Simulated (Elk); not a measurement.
## A series of single points on CuO

System: CuO (Pm-3m, 2 atoms in the cell).
Method: Kohn-Sham DFT of a periodic cell, PBE, APW+lo converged, no spin polarisation (Elk 11.2.3 (patched build)).

The 6 runs differ only in the geometry, by an even scaling of the cell at fixed fractional positions. The structure was built on a prototype by a generator; it need not be a known phase.

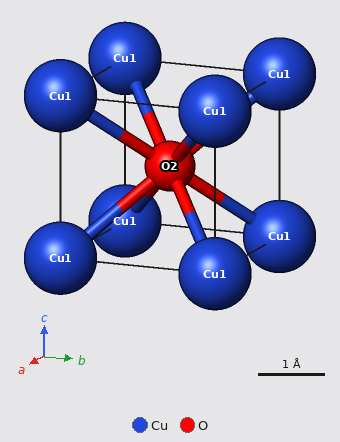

Figure 1. The structure of run 4 (ball-and-stick view of the cell of the calculation, seen slightly off an axis; atoms are numbered from 1 in the order of the input).

### Input of run 4
```
tasks
  0

xctype
  20

rgkmax
  10.0

gmaxvr
  20.0

lmaxapw
  10

lmaxo
  8

nrmtscf
  1.5

nxlo
  2

lorbcnd
  .true.

nempty
  8

epspot
  1e-06

epsengy
  1e-05

maxscl
  120

stype
  3

swidth
  0.001837466

tforce
  .true.

sppath
  './'

avec
  4.85556701679 0.00000000000 0.00000000000
  0.00000000000 4.85556701679 0.00000000000
  0.00000000000 0.00000000000 4.85556701679

atoms
  2
  'Cu.in'
  1
  0.0000000000 0.0000000000 0.0000000000   0.000 0.000 0.000
  'O.in'
  1
  0.5000000000 0.5000000000 0.5000000000   0.000 0.000 0.000

ngridk
  10 10 10
```

Command:
```bash
OMP_NUM_THREADS=4 elk
```

Lattice vectors (Å) and fractional positions of run 4:
```
   2.569455    0.000000    0.000000
   0.000000    2.569455    0.000000
   0.000000    0.000000    2.569455
Cu  0.000000  0.000000  0.000000
O   0.500000  0.500000  0.500000
```

Run 3 differs from it as follows:
```diff
-  4.85556701679 0.00000000000 0.00000000000
-  0.00000000000 4.85556701679 0.00000000000
-  0.00000000000 0.00000000000 4.85556701679
+  4.79124729762 0.00000000000 0.00000000000
+  0.00000000000 4.79124729762 0.00000000000
+  0.00000000000 0.00000000000 4.79124729762
```

### Results, with one run withheld

| run | volume per atom (Å³) | free energy per atom, from the lowest run given (meV) |
| --- | --- | --- |
| 1 | 7.817 | 134.30 |
| 2 | 7.983 | 97.00 |
| 3 | 8.149 | ? |
| 4 | 8.482 | 23.32 |
| 5 | 8.648 | 9.42 |
| 6 | 8.815 | 0.00 |

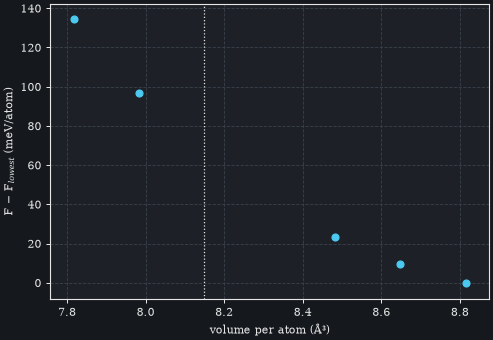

Figure 2. Free energy per atom of the runs given; the dotted line marks run 3.

Fit the runs given and predict run 3.

A cubic polynomial in V^(−2/3) (the Birch–Murnaghan form), fitted to the 5 runs given, misses them by at most 0.03 meV per atom. With x = V^(−2/3) − 0.24327 Å⁻², it reads F = 39.767 + 6452.8 x + 2.2698e+05 x² + 3.6611e+05 x³ (meV per atom). At run 3 it gives 66.55 meV per atom, and the run itself gives 66.51. The fit has no minimum inside this range.

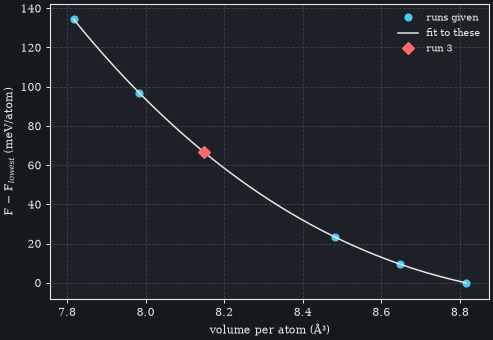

Figure 3. The fit and the withheld run.

### End of the output (run 3)
```
[...]
 core                        :    14.00000000
 valence                     :    23.00000000
 interstitial                :    1.874590189
 muffin-tins (core leakage)
  species : 1 (Cu)
   atom 1                    :    27.83811592     (  0.4100770900E-03)
  species : 2 (O)
   atom 1                    :    7.287293886     ( -0.8932810891E-06)
 total in muffin-tins        :    35.12540981
 total calculated charge     :    36.99980811
 total charge                :    37.00000000
 error                       :   0.1918861067E-03

┌──────────────────────────────┐
│ Self-consistent loop stopped │
└──────────────────────────────┘

Warning : core states of species 1 leak from the muffin-tin :   0.4100770900E-03

Wrote STATE.OUT

Warning : forces can be off the total's slope at a low rgkmax or by a GGA

Forces :
 species :    1 (Cu)
  atom :    1
   Hellmann-Feynman          :    -0.00000000   -0.00000000    0.00000000
   IBS                       :     0.00000000    0.00000000    0.00000000
   total force               :     0.00000000    0.00000000    0.00000000
   total magnitude           :     0.00000000
 species :    2 (O)
  atom :    1
   Hellmann-Feynman          :     0.00000000    0.00000000    0.00000000
   IBS                       :    -0.00000000    0.00000000    0.00000000
   total force               :    -0.00000000    0.00000000    0.00000000
   total magnitude           :     0.00000000
```

Warnings of the run: core states of species 1 leak from the muffin-tin; forces can be off the total's slope: 2 to 8 per cent in diamond at rgkmax 7 and under, 4e-4 Ha/bohr in iron by PBE: check them with a larger rgkmax. The run has no spin polarisation, so a magnetic state may lie lower.

Run times: 6 timed runs behind this (PBE equation of state; inputs of 2 atoms) took 15 to 17 s of wall time each (median 15 s), on 4 threads of Intel Xeon 6975P-C (Granite Rapids). The hosts were shared, so the times are rough.
